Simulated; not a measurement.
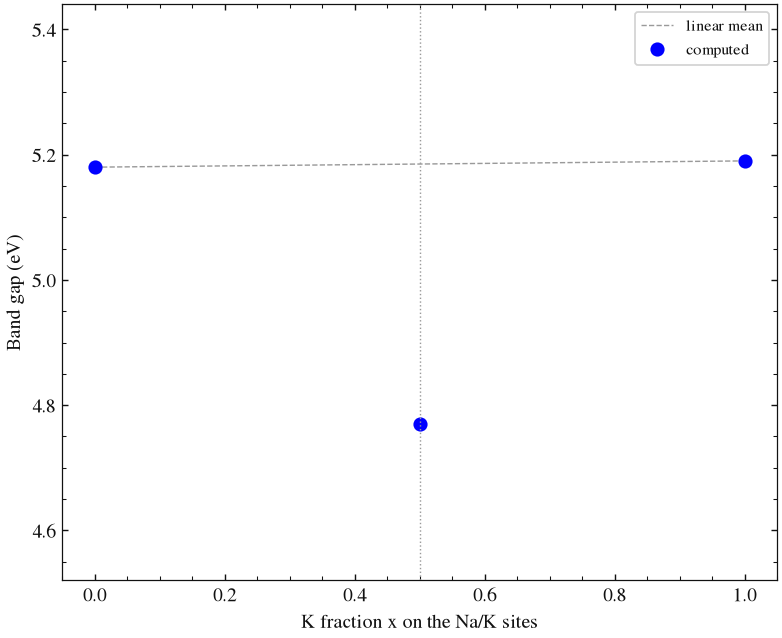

Band gap against composition for ordered alloys between NaCl (x = 0) and KCl (x = 1) on the rocksalt lattice, each cell relaxed with r2SCAN. Gaps are the smallest over the k points computed, and direct or indirect in the zone of each ordered cell. Level of theory: PBE, built-in PAW set, no spin polarisation, no spin-orbit coupling.

```csv
cell,x,atoms,space group,volume (Å³/atom),gap (eV),kind
NaCl,0.00,2,Fm-3m,22.02,5.18,direct
KNaCl₂,0.50,4,P4/mmm ([001] layers),27.20,4.77,direct
KCl,1.00,2,Fm-3m,31.10,5.19,direct
```

Estimate the gap of KNaCl₂ (x = 0.50, 4 atoms, space group R-3m, [111] layers).

Answer. The linear mean of the end compounds is 5.19 eV; the mean bowing of the other cells, 1.7 eV, turns it into 4.77 eV. The run gives 5.10 eV (direct), 0.09 eV under the mean: a bowing parameter b = (mean − gap)/[x(1 − x)] of 0.3 eV.

The end compounds differ by 12.2 % in lattice parameter (cube root of the volume). Small ordered cells aren't random alloys; their gaps depend on the ordering. LDA, GGA and most meta-GGA functionals understate gaps. KNaCl₂: the cell was built by a generator and needn't be a form met in nature.

Wall times: PBE single point (2 atoms), 1.1 s; PBE band structure (3 runs, 2 to 4 atoms), 1.2 to 28 s each. They ran on 2 threads of Arm Neoverse V2 or Intel Xeon Platinum 8488C (Sapphire Rapids), where recorded. This isn't a like-for-like benchmark. Some hosts were shared with other jobs. The program was a development build.
